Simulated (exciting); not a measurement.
**Energy of TiSe along an even scaling of the cell**

System: TiSe (Pm-3m, 2 atoms in the cell).
Method: Kohn-Sham DFT of a periodic cell, PBEsol, all-electron LAPW+lo, shipped species files, no spin polarisation (exciting sodium).

The 7 runs differ only in the geometry, by an even scaling of the cell at fixed fractional positions. The structure was built on a prototype by a generator; it need not be a known phase.

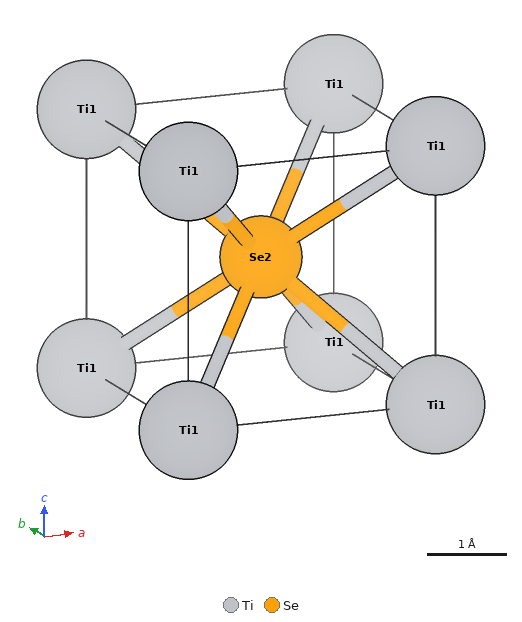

Figure 1. The structure of run 4 (ball-and-stick view of the cell of the calculation, seen slightly off an axis; atoms are numbered from 1 in the order of the input). An atom can appear more than once, as a periodic image.

### Input of run 4
```
<input>
  <title>TiSe</title>
  <structure speciespath="./" tshift="false">
    <crystal scale="1">
      <basevect>6.431495423230 0.000000000000 0.000000000000</basevect>
      <basevect>0.000000000000 6.431495423230 0.000000000000</basevect>
      <basevect>0.000000000000 0.000000000000 6.431495423230</basevect>
    </crystal>
    <species speciesfile="Ti.xml" rmt="2">
      <atom coord="0.000000000000 0.000000000000 0.000000000000"/>
    </species>
    <species speciesfile="Se.xml" rmt="2">
      <atom coord="0.500000000000 0.500000000000 0.500000000000"/>
    </species>
  </structure>
  <groundstate do="fromscratch" ngridk="8 8 8" rgkmax="9" gmaxvr="14" lmaxapw="10" lmaxmat="10" lmaxvr="8" xctype="GGA_PBE_SOL" stype="Fermi Dirac" swidth="0.00183747" nempty="14" ValenceRelativity="iora*" epsengy="1e-05" epspot="1e-05" maxscl="60" tforce="true" outputlevel="normal"/>
  <properties>
    <chargedensityplot>
      <plot3d>
        <box grid="18 18 18">
          <origin coord="0 0 0"/>
          <point coord="1 0 0"/>
          <point coord="0 1 0"/>
          <point coord="0 0 1"/>
        </box>
      </plot3d>
    </chargedensityplot>
    <elfplot>
      <plot3d>
        <box grid="18 18 18">
          <origin coord="0 0 0"/>
          <point coord="1 0 0"/>
          <point coord="0 1 0"/>
          <point coord="0 0 1"/>
        </box>
      </plot3d>
    </elfplot>
    <exccplot>
      <plot3d>
        <box grid="18 18 18">
          <origin coord="0 0 0"/>
          <point coord="1 0 0"/>
          <point coord="0 1 0"/>
          <point coord="0 0 1"/>
        </box>
      </plot3d>
    </exccplot>
  </properties>
</input>
```

Command:
```bash
OMP_NUM_THREADS=1 exciting_smp
```

Run 5 has the same physical settings and fractional positions; its lattice vectors (Å) are:
```
   3.425941    0.000000    0.000000
   0.000000    3.425941    0.000000
   0.000000    0.000000    3.425941
```

### Results, with one run withheld

```csv
run,volume per atom (Å³),"free energy per atom, from the lowest run given (meV)"
1,18.528,0.00
2,18.923,39.04
3,19.317,80.24
4,19.711,124.04
5,20.105,?
6,20.499,217.12
7,20.894,265.74
```

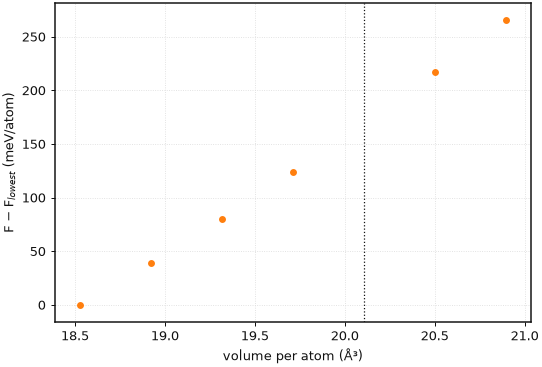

Figure 2. Free energy per atom of the runs given; the dotted line marks run 5.

Estimate the energy of run 5 from the others.

A cubic polynomial in V^(−2/3) (the Birch–Murnaghan form), fitted to the 6 runs given, misses them by at most 0.14 meV per atom. With x = V^(−2/3) − 0.13749 Å⁻², it reads F = 113.26 − 24051 x + 5.1509e+05 x² + 2.0098e+06 x³ (meV per atom). At run 5 it gives 169.75 meV per atom, and the run itself gives 169.82. The fit has no minimum inside this range.

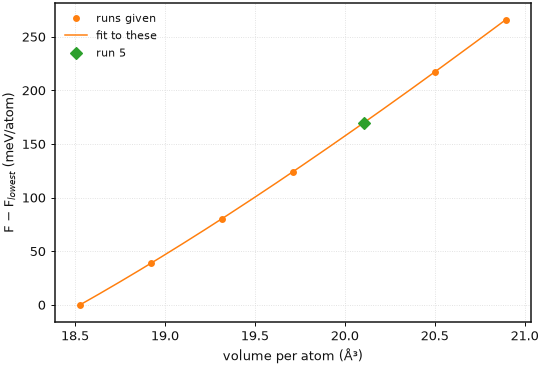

Figure 3. The fit and the withheld run.

### Some lines of the output (run 5)
```
[...]
 Absolute change in total energy   (target) :  0.415886E-03  ( 0.100000E-04)
 Total energy                               :     -3281.50674976
 Fermi energy                               :         0.30064154
 DOS at Fermi energy (states/Ha/cell)       :        25.82847525
 Absolute change in total energy   (target) :  0.840541E-04  ( 0.100000E-04)
 Total energy                               :     -3281.50675041
 Fermi energy                               :         0.30064146
 DOS at Fermi energy (states/Ha/cell)       :        25.82849361
 Absolute change in total energy   (target) :  0.651423E-06  ( 0.100000E-04)
 Total energy                               :     -3281.50675132
 DOS at Fermi energy (states/Ha/cell)       :        25.82849307
 Absolute change in total energy   (target) :  0.902764E-06  ( 0.100000E-04)
 Total energy                               :     -3281.50675164
 DOS at Fermi energy (states/Ha/cell)       :        25.82849322
```

Wall-clock times with 2 atoms in the input: PBEsol equation of state (6 runs), 72 to 94 s each; PBEsol single point, 93 s. They ran on one thread of Intel Xeon 6975P-C (Granite Rapids). Each time covers all that its run computed. The hosts were shared with other jobs, which can slow a run.
